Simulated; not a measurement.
## InGaP2: band-structure calculation (part 2 of 2)

The same run, continued: InGaP2 (P-4m2, 4 atoms in the cell); DFT, HSE06, plane waves, PAW, no spin polarisation; cutoff 420 eV, 4×4×4 k-mesh, fixed occupations. The structure was built on a prototype by a generator; it need not be a known phase. The geometry comes from this level: r2SCAN (a point of a series of strains). It belongs to a series of runs on one base structure; here: biaxial_xy strain -2.1%.

Geometry of the input (Å; fractional positions):
```
3.9202  0.0000  0.0000
0.0000  3.9202  0.0000
0.0000  0.0000  5.7126
Ga 0.0000  0.0000  0.0000
P  0.0000  0.5000  0.2282
In 0.5000  0.5000  0.5000
P  0.5000  0.0000  0.7718
```

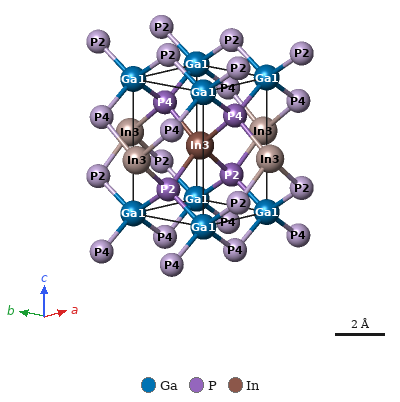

Fig. 1: The structure as given in the input (ball-and-stick view of the cell of the calculation, seen at an oblique angle; neighbours outside the cell are drawn fainter; atoms are numbered from 1 in the order of the input).

Output, continued:
```
--- Band table (eV; the first three rows and the last of 18) ---
  k-point 0: bands = ["-10.2111", "-10.1442", "-10.1442", "-10.0918", "-10.0479", "-9.0355", "-8.8478", "-8.8478", "-8.7559", "-8.7181", "-6.4348", "-3.4511", "0.0110", "4.2495", "4.2495", "6.8604", "7.1549", "7.1549", "9.1770", "9.5178", "10.0830", "11.9241", "11.9241"]
  k-point 1: bands = ["-10.2108", "-10.1438", "-10.1438", "-10.0914", "-10.0479", "-9.0444", "-8.8493", "-8.8493", "-8.7524", "-8.7182", "-6.1700", "-4.1957", "1.0982", "4.5051", "4.5051", "5.3901", "6.5498", "6.5498", "9.6007", "10.0657", "10.9338", "11.4791", "12.8402"]
  k-point 2: bands = ["-10.2106", "-10.1434", "-10.1434", "-10.0909", "-10.0478", "-9.0529", "-8.8508", "-8.8508", "-8.7492", "-8.7182", "-5.6041", "-5.1044", "3.1690", "3.1761", "4.9694", "4.9694", "5.8045", "5.8045", "10.0414", "10.1293", "11.2889", "11.8674", "14.4191"]
  k-point 17: bands = ["-10.1904", "-10.1904", "-10.1085", "-10.0721", "-10.0697", "-8.9836", "-8.9836", "-8.7929", "-8.7718", "-8.6976", "-3.2554", "-3.2554", "-0.2678", "1.1123", "3.2895", "3.4240", "3.5121", "3.5121", "12.2146", "12.2146", "12.5966", "12.7557", "13.5949"]
```

File bands.tsv:
```
# k_distance	band_0	band_1	band_2	band_3	band_4	band_5	band_6	band_7	band_8	band_9	band_10	band_11	band_12	band_13	band_14	band_15	band_16	band_17	band_18	band_19	band_20	band_21	band_22
# fermi_ev = 7.154916
# lock_threshold_ev = 1e-6
# [0, 0, 0] at k_distance = 0.000000
# [0, 0.5, 0] at k_distance = 0.801378
# [0.5, 0.5, 0] at k_distance = 1.602756
# [0, 0, 0.5] at k_distance = 2.862457
# [0, 0.5, 0.5] at k_distance = 3.663835
# [0.5, 0.5, 0.5] at k_distance = 4.465213
# levels_relative_to = fermi_ev
# free_energy_ev = -10898.891886
# largest_residual_norms_ev = 7.958e-4 1.014e-3 1.096e-3 1.088e-3 1.129e-3 2.924e-4 2.550e-4 2.599e-4 2.881e-4 2.097e-4 2.031e-4 1.986e-4 5.238e-4 6.112e-4 6.457e-4 6.808e-4 6.528e-4 5.344e-4 5.654e-4 1.024e-3 1.703e-3 1.741e-3 2.673e-3
0.000000	-17.366016	-17.299164	-17.299164	-17.246739	-17.202854	-16.190405	-16.002743	-16.002743	-15.910817	-15.873005	-13.589726	-10.606030	-7.143904	-2.905371	-2.905371	-0.294498	0.000000	0.000000	2.022127	2.362838	2.928128	4.769217	4.769217
0.801378	-17.346875	-17.324012	-17.296537	-17.230970	-17.213197	-16.154370	-16.081644	-15.998686	-15.905100	-15.872930	-11.681531	-11.515293	-6.004311	-5.425235	-3.843402	-3.506161	-1.643966	-0.892672	3.444007	4.676593	5.825170	6.035577	6.384918
1.602756	-17.348064	-17.348064	-17.263301	-17.227851	-17.225805	-16.126318	-16.126318	-15.948749	-15.926827	-15.854852	-10.503565	-10.503565	-7.529783	-6.401121	-3.189256	-2.965602	-2.965602	-2.768830	2.112900	2.112900	2.395554	2.790320	11.342632
2.862457	-17.365476	-17.298297	-17.298297	-17.245827	-17.202739	-16.207795	-16.005680	-16.005680	-15.904130	-15.873131	-12.758978	-12.259344	-3.985907	-3.978767	-2.185504	-2.185504	-1.350456	-1.350456	2.886529	2.974365	4.134018	4.712472	7.264220
3.663835	-17.349526	-17.323950	-17.297263	-17.230630	-17.213826	-16.166669	-16.082455	-15.998607	-15.904073	-15.866218	-11.490165	-11.367938	-7.150707	-6.843330	-1.610313	-1.379623	-1.351956	-0.789100	2.055892	2.546087	5.034741	5.625940	5.714708
4.465213	-17.345337	-17.345337	-17.263457	-17.226975	-17.224652	-16.138481	-16.138481	-15.947803	-15.926742	-15.852485	-10.410324	-10.410324	-7.422735	-6.042659	-3.865430	-3.730959	-3.642788	-3.642788	5.059661	5.059661	5.441706	5.600813	6.439978
```

File rho_z.tsv:
```
# z_ang	rho[e/angstrom^3]
# format = dft-planar-average/11
# lattice	3.920239282	0.000000000	0.000000000
# lattice	0.000000000	3.920239282	0.000000000
# lattice	0.000000000	0.000000000	5.712596522
# sites	4
# site	31	0.000000000	0.000000000	0.000000000
# site	15	0.000000000	1.960119641	1.303543604
# site	49	1.960119641	1.960119641	2.856298261
# site	15	1.960119641	0.000000000	4.409052917
0.000000	1.206963e0
0.142815	1.015343e0
0.285630	6.492204e-1
0.428445	3.959150e-1
0.571260	2.944860e-1
0.714075	2.643034e-1
0.856889	2.514194e-1
0.999704	2.400658e-1
1.142519	2.299489e-1
1.285334	2.238849e-1
1.428149	2.231652e-1
1.570964	2.272580e-1
1.713779	2.332188e-1
1.856594	2.385520e-1
1.999409	2.482492e-1
2.142224	2.797239e-1
2.285039	3.531371e-1
2.427854	4.735289e-1
2.570668	6.187951e-1
2.713483	7.419911e-1
2.856298	7.908892e-1
2.999113	7.419911e-1
3.141928	6.187951e-1
3.284743	4.735289e-1
3.427558	3.531371e-1
3.570373	2.797239e-1
3.713188	2.482492e-1
3.856003	2.385520e-1
3.998818	2.332188e-1
4.141632	2.272580e-1
4.284447	2.231652e-1
4.427262	2.238849e-1
4.570077	2.299489e-1
4.712892	2.400658e-1
4.855707	2.514194e-1
4.998522	2.643034e-1
5.141337	2.944860e-1
5.284152	3.959150e-1
5.426967	6.492204e-1
5.569782	1.015343e0
```

File v_z.tsv:
```
# z_ang	v_es[eV]	v_tot[eV]
# format = dft-planar-average/11
# xc	hse06
# density_cutoff_ev	1680
# datasets	Ga=:simpson_from_first_knot:soft:fock:shift=0	P=:simpson_from_first_knot:soft:fock:shift=0	In=:simpson_from_first_knot:soft:fock:shift=0
# lattice	3.920239282	0.000000000	0.000000000
# lattice	0.000000000	3.920239282	0.000000000
# lattice	0.000000000	0.000000000	5.712596522
# sites	4
# site	31	0.000000000	0.000000000	0.000000000
# site	15	0.000000000	1.960119641	1.303543604
# site	49	1.960119641	1.960119641	2.856298261
# site	15	1.960119641	0.000000000	4.409052917
0.000000	4.958696e0	-3.075711e0
0.142815	4.957722e0	-3.063924e0
0.285630	4.949738e0	-3.035359e0
0.428445	4.889324e0	-3.035238e0
0.571260	4.616329e0	-3.230883e0
0.714075	4.052397e0	-3.735500e0
0.856889	3.312193e0	-4.468258e0
0.999704	2.527838e0	-5.300916e0
1.142519	1.910271e0	-5.986606e0
1.285334	1.684569e0	-6.234225e0
1.428149	1.914428e0	-5.956147e0
1.570964	2.588069e0	-5.172502e0
1.713779	3.595093e0	-4.045840e0
1.856594	4.603873e0	-2.972440e0
1.999409	5.074193e0	-2.522649e0
2.142224	4.773880e0	-2.960932e0
2.285039	3.960846e0	-3.998833e0
2.427854	3.057887e0	-5.144079e0
2.570668	2.323464e0	-6.082875e0
2.713483	1.866407e0	-6.668664e0
2.856298	1.715993e0	-6.862367e0
2.999113	1.866407e0	-6.668664e0
3.141928	2.323464e0	-6.082875e0
3.284743	3.057887e0	-5.144079e0
3.427558	3.960846e0	-3.998833e0
3.570373	4.773880e0	-2.960932e0
3.713188	5.074193e0	-2.522649e0
3.856003	4.603873e0	-2.972440e0
3.998818	3.595093e0	-4.045840e0
4.141632	2.588069e0	-5.172502e0
4.284447	1.914428e0	-5.956147e0
4.427262	1.684569e0	-6.234225e0
4.570077	1.910271e0	-5.986606e0
4.712892	2.527838e0	-5.300916e0
4.855707	3.312193e0	-4.468258e0
4.998522	4.052397e0	-3.735500e0
5.141337	4.616329e0	-3.230883e0
5.284152	4.889324e0	-3.035238e0
5.426967	4.949738e0	-3.035359e0
5.569782	4.957722e0	-3.063924e0
```

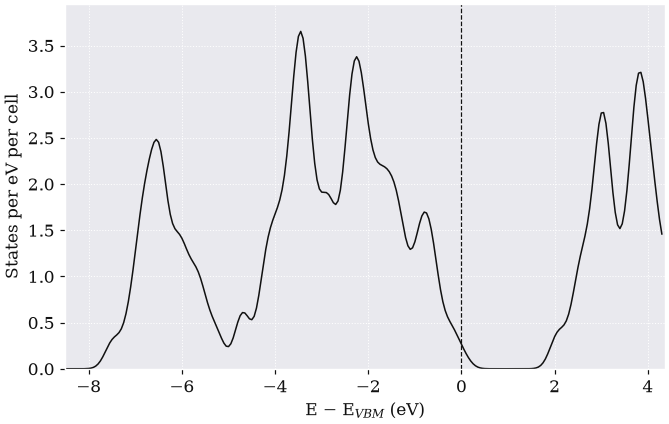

Fig. 2: Density of states (the curve is built from the levels of the k mesh with Gaussians 0.4 eV wide, which also blur the band edges), with energies from the valence-band top. There is a gap of 2.02 eV on the k-point mesh. Small ripples come from the finite k-point mesh.

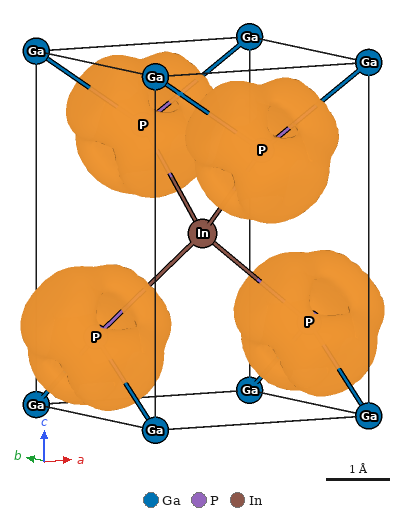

Fig. 3: Isosurface of the electron localisation function at 0.75 (orange), seen at an oblique angle. Core shells and regions of very low density are left out. Sticks mark near contacts. The outline is the cell set on symmetry axes. Along the contacts the grid gives the following. Ga–P (2.35 Å): the ELF peaks at about 0.90 between the atoms (a covalent bond). In–P (2.50 Å): the ELF is about 0.55 at the midpoint. In a PAW calculation such maps are meaningful between the atoms, not at the nuclei.

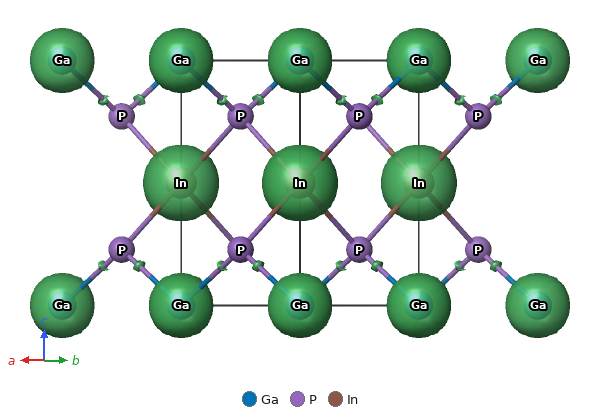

Fig. 4: Isosurface of the valence pseudo-density at 0.8 e/Å³ (green), seen along [110]. Sticks mark near contacts. The outline is the cell set on symmetry axes. At this value the density breaks into separate islands; it holds about 50 % of the electrons treated as valence (semicore included). It is pinched off along the Ga–P (2.35 Å) and In–P (2.50 Å) contacts. On the grid the lowest density along these lines, outside the cores, is 0.53 e/Å³ (Ga–P, 2.35 Å) and 0.49 e/Å³ (In–P, 2.50 Å).

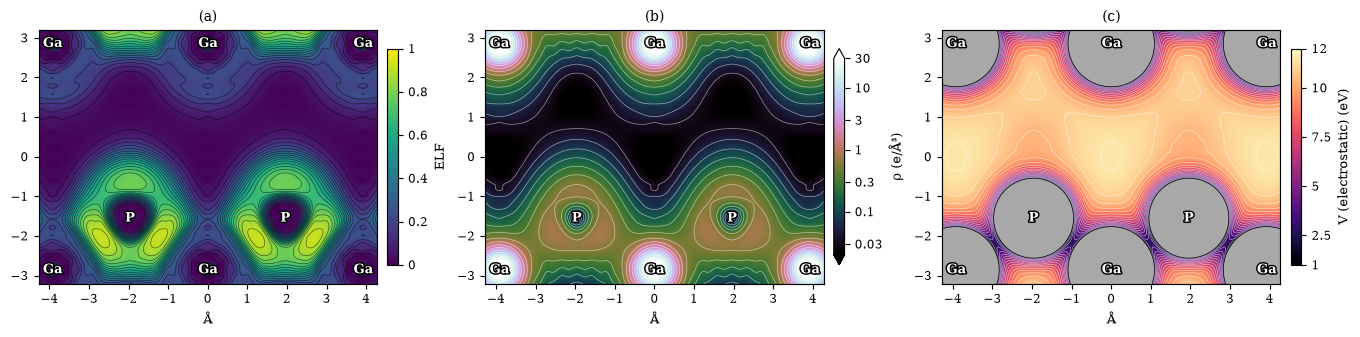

Fig. 5: (a) electron localisation function; (b) valence electron density; (c) electrostatic potential energy of an electron on the (100) plane of the conventional cell. Grey discs, where drawn, cover atomic cores. Atoms in the plane: Ga and P. Away from the nuclei the density in this plane falls to 0.01 e/Å³ at its lowest. The strong features right at Ga lie inside the PAW spheres (semicore, d or f shells) and say nothing about bonding. Outside the cores the potential energy rises away from the atoms and is highest about 2.5 Å from the nearest atoms; outside the discs it spans about 10 eV, and its zero is arbitrary.

The HSE06 single point behind this (4 atoms in its input) took 86 s of wall time on 4 threads (processor not recorded). Command: `dft run input.yaml --threads 4 --pin off --max-ram 3686MiB --backend cpu --events-out ev --progress --plain --runs-dir out`. The program was a development build.
